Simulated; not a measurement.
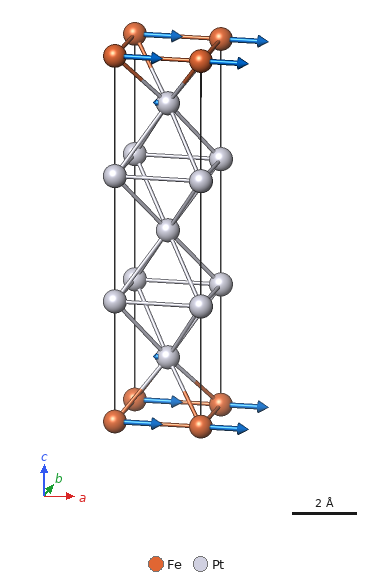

One vibrational mode of crystalline FePt$_{5}$ (a generated structure) at the zone centre. Displacements are drawn as blue arrows; their common scale and sign are arbitrary. A ball-and-stick model of the cell of the calculation, seen slightly off an axis.

The calculation used DFT PBE, scalar-relativistic, plane waves, PAW.

Input
```yaml
crystal:
  lattice:
    - [2.7669050267, 0.0, 0.0]
    - [0.0, 2.7669050267, 0.0]
    - [0.0, 0.0, 11.8477796897]
  atoms:
    - { symbol: Fe, position: [0.0, 0.0, 0.0], spin: 3.34 }
    - { symbol: Pt, position: [0.0, 0.0, 0.3286584039] }
    - { symbol: Pt, position: [0.0, 0.0, 0.6713415961] }
    - { symbol: Pt, position: [0.5, 0.5, 0.5] }
    - { symbol: Pt, position: [0.5, 0.5, 0.1526054351], spin: 0.32 }
    - { symbol: Pt, position: [0.5, 0.5, 0.8473945649], spin: 0.32 }
basis:
  ecutwfc: 420
kpoints:
  mp_grid: { grid: [14, 14, 4] }
hamiltonian:
  xc: pbe
scf:
  occupations: { method: gaussian, width: 0.2 }
output:
  eigenvalues: true
  populations: true
magnetization:
  spin_polarized: true
phonons:
  method: dfpt
  eigenvectors: true
```

Command:
```bash
dft run input.yaml --threads 4 --pin off --max-ram 8192MiB --backend cpu --events-out ev --progress --plain --runs-dir out
```

The frequencies depend somewhat on the k-mesh and the smearing.

Q: Give the symmetry, activity and frequency of this mode.

A: This is the E_u mode (doubly degenerate; one member of the set is drawn) at 169 cm⁻¹, optical level 8 of 10, counted from below, infrared-active by symmetry. The Pt (2g) and Pt (1d) atoms hardly move; the Fe sublattice moves against the Pt (2h) sublattice, along a; the kinetic energy is shared as Fe 87 %, Pt 13 %. In this calculation the crystal has no gap, so free carriers would screen its infrared response.

Cost: a run of the PBE phonon calculation behind this needed 13 min of wall time on 4 threads of Intel Xeon Platinum 8259CL (Skylake/Cascade Lake), with a peak memory of 4.8 GiB. The host was shared, so the time is rough. The program was a development build.
